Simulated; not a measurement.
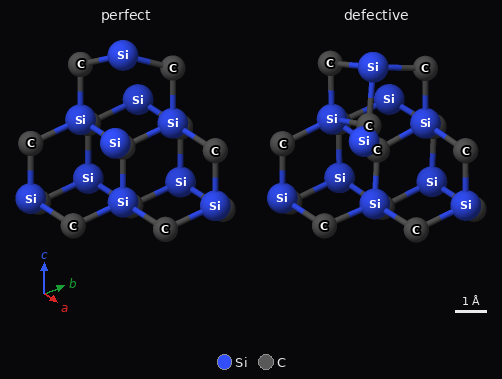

Left: perfect SiC. Right: the same region with one point defect, after relaxing the atoms in a supercell of 256 sites. A ball-and-stick model of the atoms within 3.8 Å of one point, seen slightly off an axis.

Level of theory: DFT, PBEsol, PAW, plane waves. Set-up: plane-wave cutoff 420 eV; k-point mesh 1 × 1 × 1; mesh shifted by (0.25, 0.25, 0.25); no spin polarisation. Fermi-Dirac smearing of 0.01 eV. A uniform background neutralises the charged cell. The axes drawn are those of the host's conventional cell.

Question: Which defect is it?

Answer: An extra carbon atom is put between the host's atoms (an interstitial).

The charge state of the cell is −2.

Question: What does the relaxation do around it?

Answer: The C atom starts at a place that has, in the undisturbed host, about 4 C at 1.88 to 1.89 Å, 6 Si at 2.18 Å around it and ends with 1 C at 1.46 Å. Of the host's atoms, a carbon atom moves furthest from its site, by 0.98 Å. The C atom itself moves about 1.32 Å from where it was put, the exact value depending on how a shift of the host is counted.

Limits of the set-up: the cell is charged, on a uniform background, and energies carry no finite-size correction.

Time and hardware: the PBEsol relaxation behind this (257 atoms in its input) took 66 s on one NVIDIA GB300 GPU, with 8 threads of Arm Neoverse V2. Command: `dft run in.yaml --threads 8 --pin off --max-ram 118750MiB --runs-dir r --events-out ev --progress --plain --backend cuda --devices 0,`. The machine was shared, and the program was a development build.
